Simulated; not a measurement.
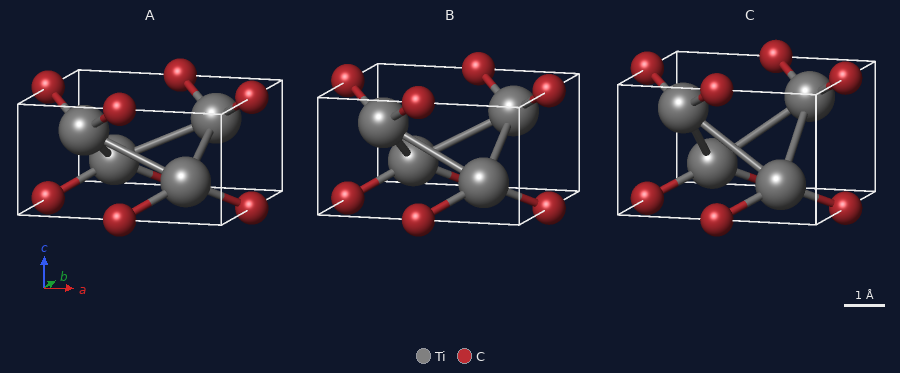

3 geometries from one relaxation of crystalline Ti₂C (a generated structure, set up in P-42m) (coarse preliminary run), in shuffled order. Style: ball-and-stick. Shown: the cell of the calculation, slightly off an axis.

Level of theory: DFT PBE, scalar-relativistic, plane waves, PAW. (plane-wave cutoff 420 eV; k-point mesh 4 × 4 × 6; occupations gaussian; smearing width 0.1 eV; no spin polarisation; cell and atoms relaxed; force threshold 0.04 eV/Å; at most 70 steps)

Q: Put them in the order of the run, from the start to the converged end.

A: C, B, A. They are steps 0, 2, 7, at +1.116 eV per cell of the calculation, +0.180 eV per cell of the calculation relative to the last. After 6 accepted moves (7 points after the start) the energy has fallen by 1.116 eV per cell of the calculation. Largest force component: 1.1 eV/Å at the start, 0.0017 eV/Å at the end. Pressure: 2.30 GPa at the start and −0.01 GPa at the end. The SCF was repeated once at an unchanged geometry on a basis and grid sized afresh for the cell, which shifted the energy by 1.8 meV per cell of the calculation at most. The largest moves relative to the cell, 0.19 Å, are those of Ti atoms. C stays in place. Cell: a = b 5.175 → 5.316 Å (+2.7 %), c 3.301 → 2.810 Å (−14.9 %). Volume −10.2 %. Among the contacts that change: Ti–Ti 3.301 → 2.810 Å, Ti–Ti 3.202 → 2.908 Å, Ti–Ti 3.128 → 2.909 Å, Ti–Ti 2.941 → 3.117 Å. Bond angles that change, for instance: Ti–C–Ti 136.0° → 133.2°, Ti–C–Ti 96.3° → 99.1°. The space group (tolerance 0.01 Å) goes from P-42m (No. 111) to P-4m2 (No. 115). The run took 76 s on 1 thread of Intel(R) Xeon(R) Platinum 8259CL CPU @ 2.50GHz (Skylake/Cascade Lake), with other jobs on the host, peak memory 0.42 GiB.
